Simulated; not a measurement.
# Run report: Al₃N₄, single-point calculation

System: Al₃N₄ (7 atoms in the cell).
Method: DFT, PBE, plane waves, PAW, Ueff = -5 eV on Al p, no spin polarisation.

The structure was made by swapping elements on the sites of another compound; it need not be a known phase. Some settings of this run were made unusual or wrong on purpose.

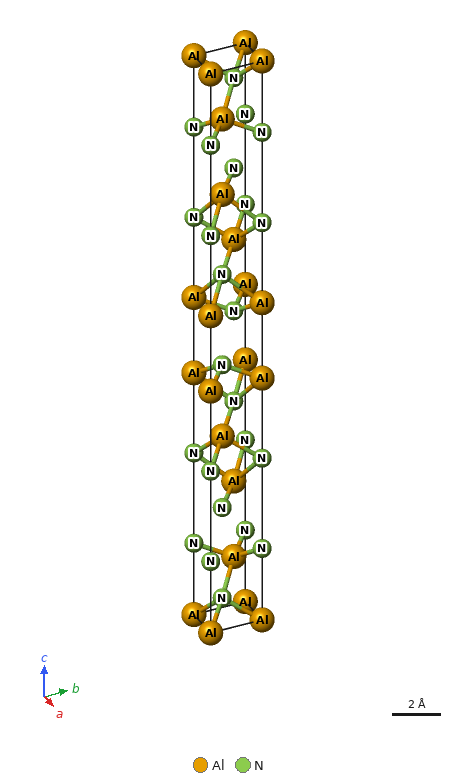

*The input geometry (ball-and-stick view of the cell 3 times as large as that of the calculation, set on its symmetry axes, seen slightly off an axis).*

The input
```yaml
crystal:
  lattice:
    - [1.5119406437, 0.8729193376, 8.2211828447]
    - [-1.5119406437, 0.8729193376, 8.2211828447]
    - [0.0, -1.7458386753, 8.2211828447]
  atoms:
    - { symbol: Al, position: [0.0, 0.0, 0.0] }
    - { symbol: Al, position: [0.5674185738, 0.5674185738, 0.5674185738] }
    - { symbol: Al, position: [0.4325814262, 0.4325814262, 0.4325814262] }
    - { symbol: "N", position: [0.8722892377, 0.8722892377, 0.8722892377] }
    - { symbol: "N", position: [0.1277107623, 0.1277107623, 0.1277107623] }
    - { symbol: "N", position: [0.7107240544, 0.7107240544, 0.7107240544] }
    - { symbol: "N", position: [0.2892759456, 0.2892759456, 0.2892759456] }
basis:
  ecutwfc: 420
kpoints:
  mp_grid: { grid: [12, 12, 12] }
hamiltonian:
  xc: pbe
  hubbard: { sites: [{ species: Al, l: p, u_eff: -5.0 }] }
scf:
  occupations: { method: gaussian, width: 0.1 }
  max_iter: 80
output:
  forces: true
  eigenvalues: true
  stress: true
```

Launched with:
```bash
dft run input.yaml --threads 1 --pin off --max-ram 2560MiB --backend cpu --events-out ev --progress --plain --runs-dir out
```

What the program printed
```
basis.fft_grid_basis auto: the FFT boxes are laid along the combinations [[1, 0, -1], [0, 1, -1], [0, 0, 1]] of the cell's own vectors, 3.024, 3.024 and 8.405 Å long. The dense box has 24×24×60 points. Along the cell's own vectors, as sized, it would have 60×60×60, 6.25 times as many. Of the 12 symmetry operations that the crystal satisfies within crystal.symmetry.tolerance (time reversal apart; of a slab, those that keep its plane) the dense box along the cell's own vectors carries 12, and the one as laid loses 8 of those. basis.fft_grid_basis: typed keeps the cell's own vectors: state it where this run's energies or levels are differenced outside the engine with another run's, or held beside a run that keeps those vectors.
Al: projections on atomic orbitals take those of the free atom [Ne] 3s2 3p1, of charge +0.00 (hamiltonian.pseudopotentials.projection_atoms); the dataset's partial waves leave at most 3.3e-8 of an orbital's norm unspanned inside its sphere
N: projections on atomic orbitals take those of the free atom [He] 2s2 2p3, of charge +0.00 (hamiltonian.pseudopotentials.projection_atoms); the dataset's partial waves leave at most 9.3e-9 of an orbital's norm unspanned inside its sphere
Engine: dft, aarch64-unknown-linux-gnu
Pseudopotentials: kind: paw
Pseudopotential: Al, paw, valence charge 3, recommended cutoff 420 eV (normal), Al.paw
Pseudopotential: N, paw, valence charge 5, recommended cutoff 420 eV (normal), N.paw
Functional definition: PBE
  parameter kappa = 0.804
  parameter beta = 0.06672455060314922
  exchange = pbe_x(kappa = kappa, mu = beta*pi^2/3)
  correlation = pbe_c(beta = beta)
Crystal: 7 atoms, lattice volume = 65.102 Å³
Basis set: ecut = 420 eV, 1257 PW (Γ), FFT grids on a1−a3, a2−a3, a3, exchange–correlation on 48×48×120 points (8 copies of the dense FFT grid, shifted against one another)
Bands: 22, of which v1, the nominal top of the filled ones, is band 15 counted from 1 (14 counted from 0)
Symmetry: 12 space group operations
Space group: R-3m (ITA 166), of the structure as read, at distance tolerance 4.0e-5 Å
k-points: 189 of 1728
Non-local potential: Al, projectors of the file, l = 0: 2, l = 1: 2, l = 2: 1
Non-local potential: N, projectors of the file, l = 0: 2, l = 1: 2, l = 2: 1
PAW form: soft (Blöchl's): semilocal exchange-correlation on the pseudo side does not see the compensation charge
PAW one-centre angular grid: Al, 110 points (default); XC on 64 Gauss nodes
PAW one-centre angular grid: N, 110 points (default); XC on 64 Gauss nodes
Initial density: superposition of atomic densities (chi_scale 0.1, normalization cell, long waves of neutral atoms under a Hubbard term (reshape's long-wave potential 0.42 eV rms, cloud 1.92 Å wide))
Initial wavefunctions: pseudopotential atomic-orbital guess
Functional: x = pbe(κ = 0.804, μ = 0.2195149727645171), c = pbe(β = 0.06672455060314922)
SCF iter   1: F=—  HF=-3160.178823 eV  |F-HF|=—  |Δ(HF+E_count)|=         —  Δρ=1.06e-1  dr2=6.32e0  ethr=3.10e-3  ⟨swp⟩=5.7  Hψ=21352  notcnv=0  defer=57
preconditioner: auto → none  [metal: Δε(μ)=0.002 eV  Ē_g=13.154 eV  σ=0.100 eV  W_gap=0.01  n_scr=6 (ndim 8)  ℏωp=24.8 eV  f_vac=0.000  D(μ)=3.39/eV (n_scr^D=38)  sad-step TF]
SCF iter   2: F=—  HF=-3158.611452 eV  |F-HF|=—  |Δ(HF+E_count)|=    1.57e0  Δρ=4.71e-2  dr2=1.13e0  ethr=3.10e-3  ⟨swp⟩=2.1  Hψ=9048  notcnv=0  defer=356
SCF iter   3: F=—  HF=-3159.307338 eV  |F-HF|=—  |Δ(HF+E_count)|=   6.96e-1  Δρ=6.87e-2  dr2=8.54e0  ethr=3.10e-3  ⟨swp⟩=3.5  Hψ=11603  notcnv=0  defer=355  recentre
SCF iter   4: F=—  HF=-3158.208613 eV  |F-HF|=—  |Δ(HF+E_count)|=    1.10e0  Δρ=1.83e-2  dr2=4.20e-1  ethr=3.10e-3  ⟨swp⟩=3.4  Hψ=8935  notcnv=0  defer=382
SCF iter   5: F=—  HF=-3158.171809 eV  |F-HF|=—  |Δ(HF+E_count)|=   3.68e-2  Δρ=6.30e-3  dr2=6.22e-2  ethr=1.45e-3  ⟨swp⟩=2.2  Hψ=6317  notcnv=0  defer=316
SCF iter   6: F=—  HF=-3158.167460 eV  |F-HF|=—  |Δ(HF+E_count)|=   4.35e-3  Δρ=3.12e-3  dr2=1.12e-2  ethr=2.14e-4  ⟨swp⟩=1.1  Hψ=3883  notcnv=0  defer=325
SCF iter   7: F=—  HF=-3158.166853 eV  |F-HF|=—  |Δ(HF+E_count)|=   6.07e-4  Δρ=1.27e-3  dr2=1.75e-3  ethr=3.88e-5  ⟨swp⟩=1.0  Hψ=3833  notcnv=0  defer=325
SCF iter   8: F=—  HF=-3158.166734 eV  |F-HF|=—  |Δ(HF+E_count)|=   1.19e-4  Δρ=1.76e-4  dr2=2.00e-5  ethr=6.02e-6  ⟨swp⟩=1.0  Hψ=3833  notcnv=0  defer=325
SCF iter   9: F=—  HF=-3158.166737 eV  |F-HF|=—  |Δ(HF+E_count)|=   3.31e-6  Δρ=6.43e-5  dr2=5.58e-6  ethr=6.89e-8  ⟨swp⟩=2.6  Hψ=6021  notcnv=0  defer=325
SCF iter  10: F=-3158.166737 eV  HF=-3158.166737 eV  |F-HF|=3.53e-8  |Δ(HF+E_count)|=   3.78e-7  Δρ=1.16e-5  dr2=7.48e-8  ethr=3.45e-10  ⟨swp⟩=10.6  Hψ=22112  notcnv=0
SCF 1 converged in 10 iterations: F = -3158.166737 eV  dr2 = 7.48e-8
  greatest PAW one-centre occupation: 0.810 electrons in one spin orbital (limit 2), on the N atom at site 4 (counted from 0), in its partial waves of l = 0
```

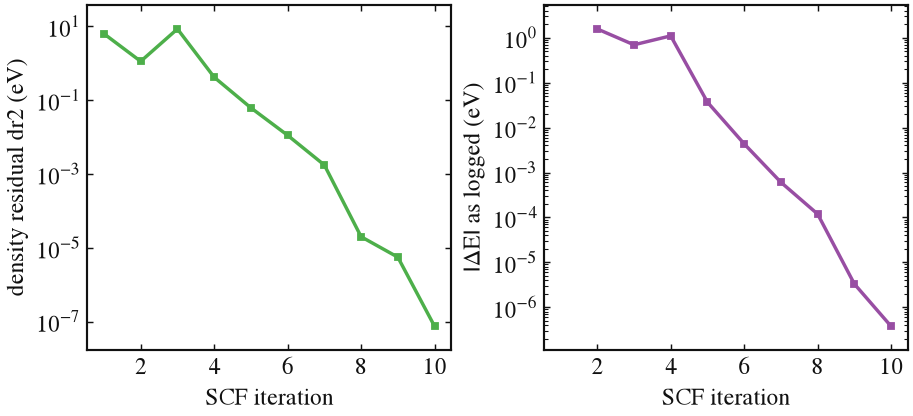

*Convergence of the self-consistent field: density residual dr2 and size of the energy change against the SCF iteration.*

The residual comes down, with one marked jump up, by a factor of about 8, at step 3.

```
SCF converged after 10 iterations
Free energy (F): -3158.166737 eV
Harris-Foulkes:  -3158.166737 eV  (|F-HF|=3.53e-8)
Internal energy: -3158.150313 eV  (E = F + TS)
E sigma→0 (E₀):  -3158.158525 eV
Entropy (-TS):   -0.016424 eV (-2.346 meV/atom)
Fermi energy:    8.303222 eV
--- Per-component energies (eV) ---
  E_band       = 64.436691
  E_kinetic    = 595.248255
  E_local      = -717.134672  (includes V_loc(G=0)·N_el)
  E_nonlocal   = 211.080584
  E_hartree    = 230.693527
  E_xc         = -361.500787
  E_vxc        = -395.151087  (∫ρ·V_xc dr)
  E_hubbard    = -8.487812  (on-site DFT+U / exact-exchange correction)
  E_vhub       = -5.620654  (the Hubbard potential's part of the band-sum identity)
  E_paw        = -1909.597887  (= ΣΔE_a)
  E_vpaw       = -85.375088  (= ΣTr[D̂ρ^β])
  E_aug_tail   = 0.000363  (compensation charges beyond the density's cutoff)
  E_ewald      = -1198.451884
  E_smearing   = -0.016424  (= −TS)
  E_closure    = 0.000000  (closes the sum)
  Σ components = -3158.166737   (vs F -3158.166737, Δ=0.00e0)
--- Forces (eV/Å), atoms counted from 1 ---
  atom   1  Al    -0.00000000     0.00000000    -0.00000000
  atom   2  Al     0.00000000    -0.00000000     0.15751625
  atom   3  Al     0.00000000     0.00000000    -0.15751625
  atom   4  N     -0.00000000     0.00000000    -0.10694244
  atom   5  N      0.00000000    -0.00000000     0.10694244
  atom   6  N      0.00000000    -0.00000000     0.04052399
  atom   7  N      0.00000000     0.00000000    -0.04052399
  max |Σ_I F_I| component: 2.78e-17 eV/Å
--- Stress (GPa, compression-positive) ---
       -0.383741       0.000000      -0.000000
        0.000000      -0.383741      -0.000000
       -0.000000      -0.000000      -0.201092
  P = ⅓ Tr σ = -0.3229 GPa (-3.229 kbar)
--- Band table (eV; the first three rows and the last of 189) ---
  k-point 0: bands = ["-8.2919", "-7.2807", "-6.7531", "-4.3893", "2.2913", "5.9933", "6.3701", "6.9598", "6.9598", "7.4359", "7.4359", "7.6354", "7.6354", "8.1581", "8.1581", "9.8965", "13.4004", "13.7641", "15.9363", "16.8770", "17.8251", "17.8251"]
  k-point 1: bands = ["-8.3514", "-7.2104", "-6.6592", "-4.3661", "2.3803", "5.7050", "5.9304", "6.5299", "6.7830", "7.2173", "7.4189", "7.6636", "7.6906", "7.8706", "8.1716", "9.7865", "13.7853", "14.1251", "16.1410", "17.1397", "17.3717", "18.0676"]
  k-point 2: bands = ["-8.2296", "-6.9943", "-6.3720", "-4.2991", "2.6560", "4.7629", "5.0211", "5.5947", "6.3996", "6.8014", "6.8551", "7.6283", "7.6891", "7.7736", "8.1216", "9.4708", "14.3928", "14.9477", "16.3851", "17.0256", "17.4938", "18.4987"]
  k-point 188: bands = ["-8.3698", "-7.9312", "-5.5378", "-5.1962", "3.1934", "4.0818", "7.0660", "7.0660", "7.1759", "7.1759", "7.9214", "7.9214", "8.0267", "8.0267", "8.2678", "8.9721", "13.4520", "13.8506", "15.8991", "16.5554", "17.7473", "17.7473"]
Occupation matrices written to [file]
```

What the run reported

- outcome: converged
- space group (tolerance 0.01 Å): R-3m (166)
- electrons treated: 29
- free energy: −3158.1667 eV
- Fermi energy: 8.303 eV
- gap on the k-point mesh: none (metallic)
- pressure: −0.32 GPa
- largest force (length of the vector): 0.158 eV/Å
- hardware: 1 thread of Arm Neoverse V2, 128 GiB of memory available, shared host
- wall time: 24 s
- peak memory: 0.66 GiB

A setting was made wrong on purpose: an enormous or negative U (`hamiltonian.hubbard`). Such a U lies far outside the physical range. The run converged all the same; its numbers are those of the faulty input and shouldn't be used.
